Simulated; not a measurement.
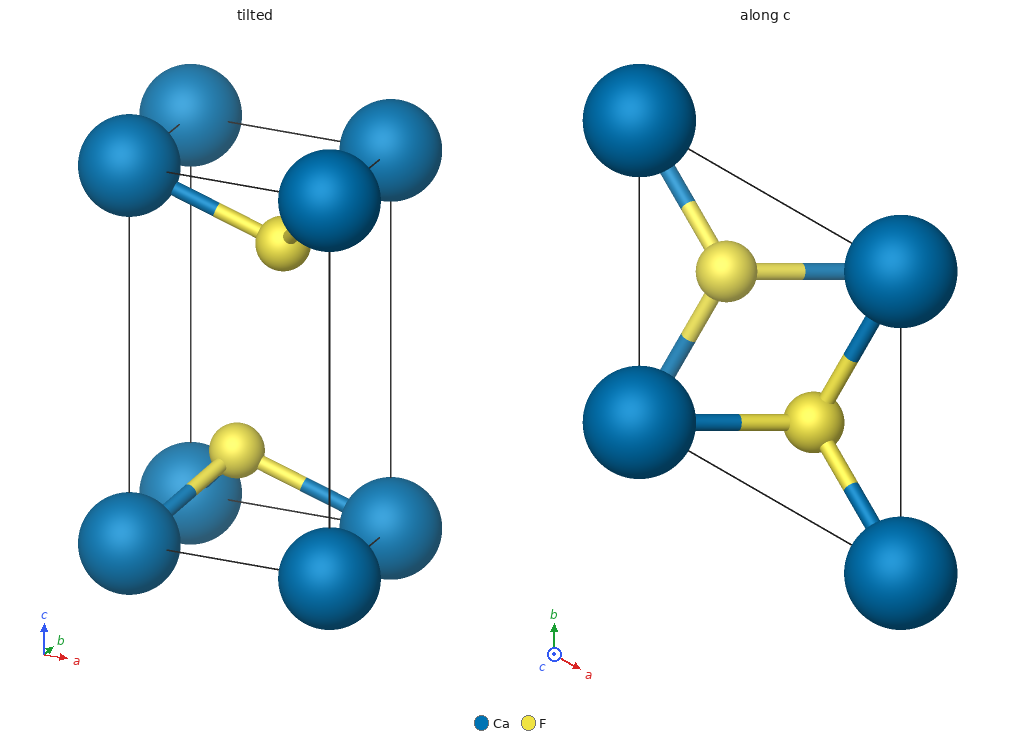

The figure gives a ball-and-stick picture of the atoms, viewed slightly off an axis and along the c axis. One conventional unit cell is outlined, and atoms on its boundary appear in each equivalent place. Cell: a = 3.61 Å, b = 3.61 Å, c = 5.08 Å, α = 90.00°, β = 90.00°, γ = 120.00°.

The structure was taken from a structure type filled with these elements by a generator (whether the compound takes this form wasn't checked). Earlier steps of the study may have refined or changed the cell and positions. The program was used for an electronic-structure calculation on it.

Q: Explain the picture.

A: The structure is one of CaF₂. It is primitive hexagonal, space group P-3m1 (No. 164). It belongs to the family called cadmium iodide (CdI₂, 1T) type. Cell content 1 Ca, 2 F; Z = 1. Ca is coordinated by six F in a distorted octahedral arrangement at about 2.3 Å. Around each F lie three Ca in a trigonal pyramidal arrangement at about 2.3 Å. The contacts within bonding distance build CaF2 layers parallel to (001).

The calculation used an electronic-structure code, DFT PBE, scalar-relativistic, plane waves, PAW, with E_cut = 420 eV, a 9×9×6 grid in reciprocal space, Gaussian smearing of 0.02 eV, no spin polarisation.

Q: Predict the gap.

A: An insulator at this level, with a gap of 6.58 eV, indirect.

Q: How are the electrons shared out in a Bader analysis?

A: Ca +1.65 e; F -0.83 e.

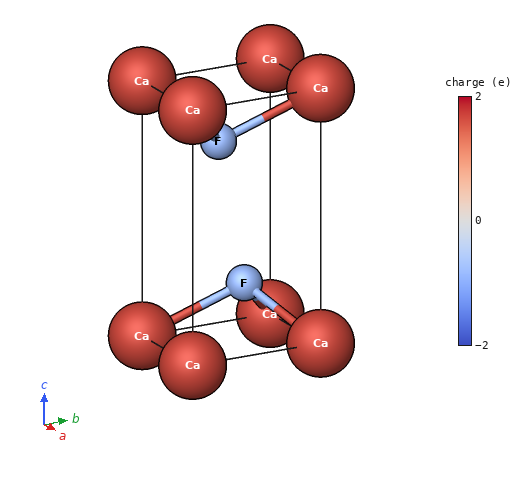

The atoms coloured by those charges. The run's cell of 3 atoms is drawn.

Q: Has the structure come to rest?

A: Yes. All forces vanish to within 0.01 eV/Å. The pressure is 0.0 GPa, close to zero.

Timing: the PBE single point behind this (3 atoms in its input) needed 25 s of wall time on one thread of Arm Neoverse V2, with a peak memory of 0.35 GiB. Launch command: `dft run input.yaml --threads 1 --pin off --max-ram 2048MiB --backend cpu --events-out ev --progress --plain --runs-dir out`. The host was shared with other jobs. The program was a development build.
